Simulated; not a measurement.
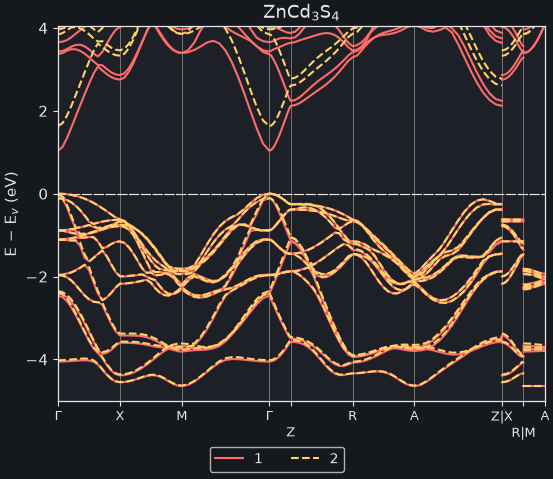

Band structures of ZnCd3S4, space group P-4m2 (No. 115), 8 atoms in the cell, by two methods on the same cell. Each is counted from its own valence-band top.

> Which curve is which? The methods: r2SCAN, PBEsol.

1 is PBEsol; 2 is r2SCAN. PBEsol gives a gap of 1.04 eV along the path and r2SCAN gives a gap of 1.63 eV along the path.

Settings. PBEsol: DFT PBEsol, scalar-relativistic, plane waves, PAW, no spin polarisation, 8×8×4 k mesh, 420 eV cutoff. r2SCAN: DFT r2SCAN, scalar-relativistic, plane waves, PAW, no spin polarisation, 8×8×4 k mesh, 500 eV cutoff, Gaussian smearing of 0.02 eV.

The structure is an invented one, so it need not be a known or stable phase.

Wall-clock times with 8 atoms in the input: PBEsol single point, 1.7 min; r2SCAN single point, 2.3 min. They ran on 4 threads of Arm Neoverse V2. This isn't a like-for-like benchmark. The hosts were shared, and the program was a development build.
